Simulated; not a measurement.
## Single-point calculation of TiO$_{2}$ (charge −1) (part 1 of 2)

- system: TiO$_{2}$ (P1, 6 atoms in the cell, total charge −1)
- method: DFT, r2SCAN, paw_fr, spin-orbit coupling

The structure is a deliberately distorted cell. Figures and captions count atoms from 1; the log counts them from 0 in places.

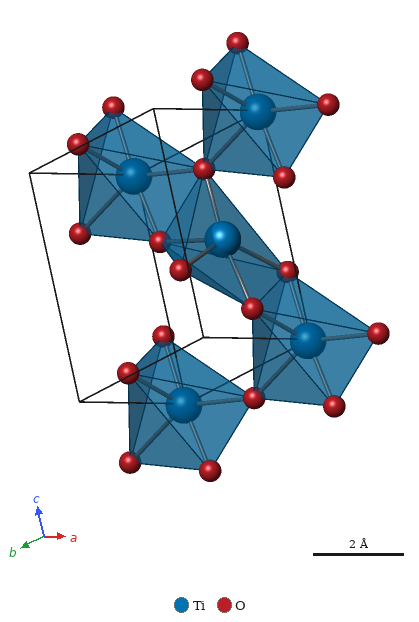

**Figure 1.** The structure (polyhedral view of the cell of the calculation, set on other vectors, seen at an oblique angle; polyhedra are completed across the faces of the cell).

Input:
```yaml
crystal:
  lattice:
    - [-1.90107853, 1.83976889, 4.72655081]
    - [1.95147082, -1.9602629, 4.79447407]
    - [1.90402438, 1.96320875, -4.77444433]
  atoms:
    - { symbol: Ti, position: [0.01502714, 0.00348782, 0.02406356] }
    - { symbol: Ti, position: [0.76689853, 0.28133843, 0.53452319], spin: 0.4, spin_axis: [0, 0, 1] }
    - { symbol: O, position: [0.18118365, 0.18828667, 0.02087722] }
    - { symbol: O, position: [0.93865167, 0.44554221, 0.51572351] }
    - { symbol: O, position: [0.53919242, 0.07318381, 0.46124793] }
    - { symbol: O, position: [0.79562453, 0.82729143, 0.96536133] }
kpoints:
  mp_grid: { grid: [5, 5, 7], shift: [0.5, 0.0, 0.5] }
magnetization:
  noncollinear: true
  spin_orbit: true
scf:
  occupations: { method: fermi_dirac }
hamiltonian:
  pseudopotentials: { kind: paw_fr }
  xc: r2scan
total_charge: -1
basis:
  ecutwfc: 500
output:
  forces: true
  stress: true
  eigenvalues: true
  write_density: true
  write_potential: true
  elf: true
  volumetric_format: npy
```

Launch command:
```bash
dft run input.yaml --threads 1 --pin off --max-ram 2560MiB --backend cpu --events-out ev --progress --plain --runs-dir out
```

The program's output:
```
Engine: dft, x86_64-unknown-linux-gnu
Pseudopotentials: kind: paw_fr
Pseudopotential: Ti, paw_fr, valence charge 12, recommended cutoff 500 eV (meta_gga), Ti.paw#standard-fr
Pseudopotential: O, paw_fr, valence charge 6, recommended cutoff 500 eV (meta_gga), O.paw#standard-fr
Functional definition: r2SCAN
  parameter k0 = 0.174
  parameter k1 = 0.065
  parameter a1 = 4.9479
  exchange = r2scan_x(k0 = k0, k1 = k1, a1 = a1)
  correlation = r2scan_c
Crystal: 6 atoms, lattice volume = 69.787 Å³
Basis set: ecut = 500 eV, 1741 PW (Γ), exchange–correlation on 160×180×180 points (64 copies of the dense FFT grid, shifted against one another)
Bands: 62, of which v1, the nominal top of the filled ones, is band 49 counted from 1 (48 counted from 0)
Symmetry: 1 space group operations
Magnetic group: BNS 1.1 (UNI 1), of the structure as read, at distance tolerance 4.1e-5 Å
k-points: 175
Projection manifold: j_resolved (fully-relativistic pseudo-atomic orbitals)
Non-local potential: Ti, projectors of the file, l = 0: 3, l = 1: 4, l = 2: 6, l = 3: 2
Non-local potential: O, projectors of the file, l = 0: 2, l = 1: 4, l = 2: 2
PAW form: soft (Blöchl's): semilocal exchange-correlation on the pseudo side does not see the compensation charge
PAW frozen core: Ti, regenerated for the run's functional (the file was generated under x = pbe(κ = 0.804, μ = 0.2195149727645171), c = pbe(β = 0.06672455060314922))
PAW frozen core: O, regenerated for the run's functional (the file was generated under x = pbe(κ = 0.804, μ = 0.2195149727645171), c = pbe(β = 0.06672455060314922))
PAW one-centre angular grid: Ti, 590 points (default); XC on 323 of its mesh's 2605 points in the sphere
PAW one-centre angular grid: O, 302 points (default); XC on 160 Gauss nodes
Initial density: superposition of atomic densities (chi_scale 0.1, normalization cell, long waves kept (reshape's long-wave potential 0.01 eV rms))
Starting moments: Σ|m| = 0.4 μB on 1 of 6 sites
Initial wavefunctions: pseudopotential atomic-orbital guess
Functional: x = r2scan, c = r2scan; τ floored in thin density (d = 2e-4 eV/Å³)
SCF iter   1: F=—  HF=-7274.985964 eV  |F-HF|=—  |Δ(HF+E_count)|=         —  Δρ=7.76e-2  dr2=3.86e0  dr2_τ=2.91e-1  dr2_m=2.35e-2  ethr=3.10e-3  |M|=4.24e-1 ∫|m|=4.63e-1 μB  |m|>n=0.0e0 m-floor=0.0e0 τ_xc=0.0e0  β_m=1.00  ⟨swp⟩=6.3  Hψ=52453  notcnv=0
preconditioner: auto → Kerker (q_TF=auto, 2.572 Å⁻¹)  [metal: Δε(μ)=0.006 eV  Ē_g=12.279 eV  σ=0.100 eV  W_gap=0.02  n_scr=18 (ndim 8)  ℏωp=25.5 eV  f_vac=0.001  D(μ)=3.50/eV (n_scr^D=32)]
spin=Noncollinear: Kerker preconditioning applied to the charge; magnetization (m_x, m_y, m_z) channels mix plain (no charge-response kernel on spin).
SCF iter   2: F=—  HF=-7275.028112 eV  |F-HF|=—  |Δ(HF+E_count)|=   4.21e-2  Δρ=5.25e-2  dr2=1.74e0  dr2_τ=1.97e-2  dr2_m=4.38e-2  ethr=3.10e-3  |M|=6.88e-1 ∫|m|=7.25e-1 μB  |m|>n=0.0e0 m-floor=0.0e0 τ_xc=1.1e-4  β_m=1.00  ⟨swp⟩=3.0  Hψ=20464  notcnv=0  κ⁻¹=1.0e0(r=1)
SCF iter   3: F=—  HF=-7275.055441 eV  |F-HF|=—  |Δ(HF+E_count)|=   2.73e-2  Δρ=2.89e-2  dr2=5.54e-1  dr2_τ=1.22e-2  dr2_m=8.72e-3  ethr=3.10e-3  |M|=7.98e-1 ∫|m|=8.53e-1 μB  |m|>n=0.0e0 m-floor=0.0e0 τ_xc=5.8e-4  β_m=1.00  ⟨swp⟩=2.6  Hψ=18849  notcnv=0  κ⁻¹=2.0e-2(r=2)
SCF iter   4: F=—  HF=-7275.064149 eV  |F-HF|=—  |Δ(HF+E_count)|=   8.71e-3  Δρ=1.11e-2  dr2=1.54e-1  dr2_τ=1.63e-3  dr2_m=2.32e-3  ethr=1.13e-3  |M|=8.62e-1 ∫|m|=9.25e-1 μB  |m|>n=0.0e0 m-floor=0.0e0 τ_xc=9.6e-4  β_m=1.00  ⟨swp⟩=2.9  Hψ=19548  notcnv=0  κ⁻¹=8.7e-3(r=3)
SCF iter   5: F=—  HF=-7275.059674 eV  |F-HF|=—  |Δ(HF+E_count)|=   4.48e-3  Δρ=9.50e-3  dr2=4.68e-2  dr2_τ=1.07e-3  dr2_m=1.32e-3  ethr=3.14e-4  |M|=8.85e-1 ∫|m|=9.57e-1 μB  |m|>n=0.0e0 m-floor=0.0e0 τ_xc=1.2e-3  β_m=1.00  ⟨swp⟩=2.5  Hψ=18458  notcnv=0  κ⁻¹=1.7e-3(r=4)
SCF iter   6: F=—  HF=-7275.089349 eV  |F-HF|=—  |Δ(HF+E_count)|=   2.97e-2  Δρ=6.17e-3  dr2=2.61e-2  dr2_τ=3.97e-4  dr2_m=1.36e-3  ethr=9.55e-5  |M|=9.36e-1 ∫|m|=1.02e0 μB  |m|>n=0.0e0 m-floor=0.0e0 τ_xc=1.3e-3  β_m=1.00  ⟨swp⟩=2.6  Hψ=20681  notcnv=0  κ⁻¹=4.4e-4(r=5)
SCF iter   7: F=—  HF=-7275.094933 eV  |F-HF|=—  |Δ(HF+E_count)|=   5.58e-3  Δρ=2.93e-3  dr2=5.17e-3  dr2_τ=2.17e-4  dr2_m=5.56e-4  ethr=5.32e-5  |M|=9.65e-1 ∫|m|=1.05e0 μB  |m|>n=0.0e0 m-floor=0.0e0 τ_xc=1.4e-3  β_m=1.00  ⟨swp⟩=2.1  Hψ=17480  notcnv=0  κ⁻¹=1.5e-4(r=6)
SCF iter   8: F=—  HF=-7275.101739 eV  |F-HF|=—  |Δ(HF+E_count)|=   6.81e-3  Δρ=3.14e-3  dr2=6.94e-3  dr2_τ=1.82e-4  dr2_m=1.57e-3  ethr=1.06e-5  |M|=9.74e-1 ∫|m|=1.07e0 μB  |m|>n=0.0e0 m-floor=0.0e0 τ_xc=1.5e-3  β_m=1.00  ⟨swp⟩=2.1  Hψ=21337  notcnv=0  κ⁻¹=1.8e-5(r=7)
SCF iter   9: F=—  HF=-7275.105504 eV  |F-HF|=—  |Δ(HF+E_count)|=   3.77e-3  Δρ=1.57e-3  dr2=2.12e-3  dr2_τ=2.63e-5  dr2_m=2.55e-4  ethr=1.06e-5  |M|=9.87e-1 ∫|m|=1.08e0 μB  |m|>n=0.0e0 m-floor=0.0e0 τ_xc=1.5e-3  β_m=1.00  ⟨swp⟩=2.0  Hψ=18221  notcnv=0  κ⁻¹=6.6e-6(r=8)
SCF iter  10: F=—  HF=-7275.107672 eV  |F-HF|=—  |Δ(HF+E_count)|=   2.17e-3  Δρ=1.17e-3  dr2=1.22e-3  dr2_τ=6.64e-6  dr2_m=7.44e-5  ethr=4.33e-6  |M|=9.92e-1 ∫|m|=1.09e0 μB  |m|>n=0.0e0 m-floor=0.0e0 τ_xc=1.5e-3  β_m=1.20  ⟨swp⟩=2.0  Hψ=12577  notcnv=0
Mixer restart at iter 10: flushing history
spin-set hold released at iteration 10 (site moments contracting): the magnetisation degrees of freedom join the quasi-Newton model from the next iteration; the mixer history was flushed
SCF iter  11: F=—  HF=-7275.108981 eV  |F-HF|=—  |Δ(HF+E_count)|=   1.31e-3  Δρ=8.51e-4  dr2=5.79e-4  dr2_τ=3.01e-6  dr2_m=8.47e-6  ethr=2.48e-6  |M|=9.94e-1 ∫|m|=1.10e0 μB  |m|>n=0.0e0 m-floor=0.0e0 τ_xc=1.6e-3  β_m=1.20  ⟨swp⟩=2.0  Hψ=12546  notcnv=0  κ⁻¹=1.0e0(r=1)
SCF iter  12: F=—  HF=-7275.110905 eV  |F-HF|=—  |Δ(HF+E_count)|=   1.92e-3  Δρ=4.34e-4  dr2=8.68e-5  dr2_τ=2.56e-6  dr2_m=1.35e-5  ethr=1.18e-6  |M|=9.96e-1 ∫|m|=1.11e0 μB  |m|>n=0.0e0 m-floor=0.0e0 τ_xc=1.6e-3  β_m=1.20  ⟨swp⟩=2.0  Hψ=19779  notcnv=0  κ⁻¹=1.6e-2(r=2)
SCF iter  13: F=—  HF=-7275.111013 eV  |F-HF|=—  |Δ(HF+E_count)|=   1.08e-4  Δρ=2.42e-4  dr2=3.36e-5  dr2_τ=6.32e-7  dr2_m=3.87e-6  ethr=1.77e-7  |M|=9.96e-1 ∫|m|=1.11e0 μB  |m|>n=0.0e0 m-floor=0.0e0 τ_xc=1.6e-3  β_m=1.20  ⟨swp⟩=2.0  Hψ=19783  notcnv=0  κ⁻¹=5.1e-3(r=3)
SCF iter  14: F=—  HF=-7275.111277 eV  |F-HF|=—  |Δ(HF+E_count)|=   2.65e-4  Δρ=1.92e-4  dr2=3.95e-5  dr2_τ=4.77e-7  dr2_m=3.24e-6  ethr=6.85e-8  |M|=9.96e-1 ∫|m|=1.11e0 μB  |m|>n=0.0e0 m-floor=0.0e0 τ_xc=1.6e-3  β_m=1.20  ⟨swp⟩=2.0  Hψ=19773  notcnv=0  κ⁻¹=1.9e-3(r=4)
SCF iter  15: F=—  HF=-7275.111278 eV  |F-HF|=—  |Δ(HF+E_count)|=   9.06e-7  Δρ=6.38e-5  dr2=4.01e-6  dr2_τ=5.67e-8  dr2_m=1.40e-7  ethr=6.85e-8  |M|=9.97e-1 ∫|m|=1.12e0 μB  |m|>n=0.0e0 m-floor=0.0e0 τ_xc=1.6e-3  β_m=1.20  ⟨swp⟩=2.0  Hψ=19766  notcnv=0  κ⁻¹=6.4e-4(r=5)
SCF iter  16: F=—  HF=-7275.111289 eV  |F-HF|=—  |Δ(HF+E_count)|=   1.10e-5  Δρ=4.83e-5  dr2=1.42e-6  dr2_τ=2.06e-8  dr2_m=4.67e-8  ethr=8.17e-9  |M|=9.97e-1 ∫|m|=1.12e0 μB  |m|>n=0.0e0 m-floor=0.0e0 τ_xc=1.6e-3  β_m=1.20  ⟨swp⟩=2.0  Hψ=18176  notcnv=0  κ⁻¹=2.6e-4(r=6)
SCF iter  17: F=—  HF=-7275.111316 eV  |F-HF|=—  |Δ(HF+E_count)|=   2.65e-5  Δρ=2.90e-5  dr2=5.27e-7  dr2_τ=5.73e-9  dr2_m=4.99e-9  ethr=2.90e-9  |M|=9.96e-1 ∫|m|=1.12e0 μB  |m|>n=0.0e0 m-floor=0.0e0 τ_xc=1.6e-3  β_m=1.20  ⟨swp⟩=2.0  Hψ=19788  notcnv=0  κ⁻¹=5.9e-5(r=7)
SCF iter  18: F=—  HF=-7275.111316 eV  |F-HF|=—  |Δ(HF+E_count)|=   5.45e-7  Δρ=1.53e-5  dr2=1.58e-7  dr2_τ=2.00e-9  dr2_m=8.90e-9  ethr=1.08e-9  |M|=9.96e-1 ∫|m|=1.12e0 μB  |m|>n=0.0e0 m-floor=0.0e0 τ_xc=1.6e-3  β_m=1.20  ⟨swp⟩=2.0  Hψ=19761  notcnv=0  κ⁻¹=3.1e-5(r=8)
SCF iter  19: F=—  HF=-7275.111316 eV  |F-HF|=—  |Δ(HF+E_count)|=   6.24e-7  Δρ=8.00e-6  dr2=4.68e-8  dr2_τ=9.00e-10  dr2_m=3.25e-9  ethr=2.04e-10  |M|=9.96e-1 ∫|m|=1.11e0 μB  |m|>n=0.0e0 m-floor=0.0e0 τ_xc=1.6e-3  β_m=1.20  ⟨swp⟩=10.5  Hψ=70246  notcnv=0  κ⁻¹=1.3e-5(r=8)
SCF iter  20: F=—  HF=-7275.111317 eV  |F-HF|=—  |Δ(HF+E_count)|=   7.64e-7  Δρ=6.10e-6  dr2=2.28e-8  dr2_τ=5.56e-10  dr2_m=2.12e-9  ethr=9.55e-11  |M|=9.96e-1 ∫|m|=1.11e0 μB  |m|>n=0.0e0 m-floor=0.0e0 τ_xc=1.6e-3  β_m=1.20  ⟨swp⟩=8.4  Hψ=60258  notcnv=0  κ⁻¹=2.8e-5(r=8)
SCF iter  21: F=-7275.111317 eV  HF=-7275.111317 eV  |F-HF|=1.17e-7  |Δ(HF+E_count)|=   5.21e-7  Δρ=4.07e-6  dr2=8.13e-9  dr2_τ=1.88e-10  dr2_m=4.13e-10  ethr=4.65e-11  |M|=9.96e-1 ∫|m|=1.12e0 μB  |m|>n=0.0e0 m-floor=0.0e0 τ_xc=1.6e-3  ⟨swp⟩=8.9  Hψ=63658  notcnv=0
SCF 1 converged in 21 iterations: F = -7275.111317 eV  dr2 = 8.13e-9
  greatest PAW one-centre occupation: 1.005 electrons in one spin orbital (limit 2), on the Ti atom at site 1 (counted from 0), in its partial waves of l = 1
```

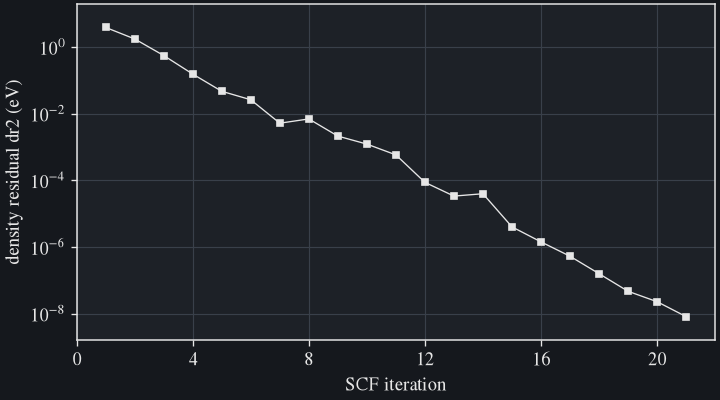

**Figure 2.** Convergence of the self-consistent field: density residual dr2 against the SCF iteration. The residual falls almost steadily, with no more than small rises.

```
SCF converged after 21 iterations
Stability not checked: this state was not tested for a lower state beside it, because the mixer in use, unlike msr1, does not test its closes by its own steps (another_mixer; see scf.mixing.algorithm and scf.lower_state_search)
Magnetization: |M| = 0.9964 μB,  M = (-0.0000, -0.0000, +0.9964) μB
Absolute magnetization: 1.1106 μB (∫|m|, with the PAW one-centre terms)
  site 0: m = (-0.0000, +0.0000, +0.1789) μB, |m| = 0.1789 μB  (R = 0.66 Å)
  site 1: m = (-0.0000, -0.0000, +0.4072) μB, |m| = 0.4072 μB  (R = 0.70 Å)
  site 2: m = (+0.0000, +0.0000, -0.0136) μB, |m| = 0.0136 μB  (R = 0.70 Å)
  site 3: m = (+0.0000, -0.0000, -0.0134) μB, |m| = 0.0134 μB  (R = 0.70 Å)
  site 4: m = (+0.0000, -0.0000, -0.0143) μB, |m| = 0.0143 μB  (R = 0.72 Å)
  site 5: m = (-0.0000, -0.0000, -0.0067) μB, |m| = 0.0067 μB  (R = 0.66 Å)
Free energy (F): -7275.111317 eV
Harris-Foulkes:  -7275.111317 eV  (|F-HF|=1.17e-7)
Internal energy: -7275.049100 eV  (E = F + TS)
E sigma→0 (E₀):  -7275.080208 eV
Entropy (-TS):   -0.062217 eV (-10.370 meV/atom)
Fermi energy:    10.864150 eV
--- Per-component energies (eV) ---
  E_band       = -471.989633
  E_kinetic    = 1300.438103
  E_local      = -4080.042229  (includes V_loc(G=0)·N_el)
  E_nonlocal   = 206.927346
  E_hartree    = 1641.103448
  E_xc         = -495.892975
  E_vxc        = -712.643056  (∫ρ·V_xc dr)
  E_paw        = -2758.549616  (= ΣΔE_a)
  E_vpaw       = -515.840618  (= ΣTr[D̂ρ^β])
  E_aug_tail   = 0.004514  (compensation charges beyond the density's cutoff)
  E_vtau       = 46.961006  (kinetic-family band-sum trace: ∫τ·v_τ [+ j·A + Jᵃ·Aᵃ] dr)
  E_ewald      = -3088.402917
  E_core_change = -0.634775  (= ΣΔE_core)
  E_smearing   = -0.062217  (= −TS)
  E_closure    = 0.000000  (closes the sum)
  E_deformation_potential = -16.899493  (in the stress; not in F)
  Σ components = -7275.111317   (vs F -7275.111317, Δ=0.00e0)
--- Forces (eV/Å), atoms counted from 1 ---
  atom   1  Ti    -0.00192505     0.15251173     3.30334501
  atom   2  Ti     0.03234598     0.31734974    -1.74567335
  atom   3  O      0.43770064    -3.31488892    11.34369065
  atom   4  O     -1.33281333    -0.01422338     9.33557763
  atom   5  O     -0.55573730     3.85454413    -9.32094086
  atom   6  O      1.42041585    -0.99528383   -12.91598984
  max |Σ_I F_I| component: 1.32e-5 eV/Å
--- Stress (GPa, compression-positive) ---
        9.503109      -0.621680       1.276410
       -0.621666      12.731393       2.283404
        1.276422       2.283383     109.325291
  P = ⅓ Tr σ = 43.8533 GPa (438.533 kbar)
--- Band table (eV; the first three rows and the last of 175) ---
  k-point 0: bands = ["-50.2825", "-49.9717", "-49.8954", "-49.2236", "-26.6847", "-26.5242", "-25.9075", "-25.8086", "-25.6093", "-25.3149", "-25.2193", "-25.1636", "-25.0049", "-24.8298", "-24.3749", "-23.9984", "-12.2226", "-12.2132", "-10.5634", "-10.5598", "-10.1159", "-10.1086", "-9.2840", "-9.2711", "1.3530", "1.4298", "1.6074", "1.6619", "2.0874", "2.1736", "3.3127", "3.3687", "3.7210", "3.7805", "3.9252", "3.9823", "4.9049", "4.9189", "5.6672", "5.6994", "6.1141", "6.1630", "6.6117", "6.6151", "7.1717", "7.1771", "7.4932", "7.4991", "10.3262", "10.8643", "11.4286", "12.3025", "12.3219", "12.6078", "12.6950", "13.0397", "13.1513", "13.2823", "13.3960", "13.5982", "13.7152", "13.9344"]
  k-point 1: bands = ["-50.2787", "-49.9725", "-49.8927", "-49.2232", "-26.6406", "-26.4851", "-26.0102", "-25.8595", "-25.6017", "-25.3331", "-25.2629", "-25.1837", "-25.0225", "-24.8306", "-24.3964", "-24.0261", "-11.8537", "-11.8408", "-10.6480", "-10.6419", "-9.9695", "-9.9612", "-9.3646", "-9.3585", "1.4417", "1.5099", "1.9243", "1.9823", "2.4232", "2.4903", "3.2555", "3.3342", "3.7745", "3.8449", "3.9669", "4.0360", "4.7126", "4.8115", "5.2965", "5.3111", "5.9325", "5.9573", "6.0598", "6.0828", "6.3353", "6.3369", "6.9548", "6.9615", "10.7634", "11.0710", "11.7779", "12.2415", "12.3072", "12.3833", "12.6324", "12.7300", "12.7716", "12.9484", "13.2801", "13.5337", "14.1697", "14.4014"]
```

The run behind this (6 atoms in its input) took 14 min of wall time on one thread (processor not recorded). The program was a development build.
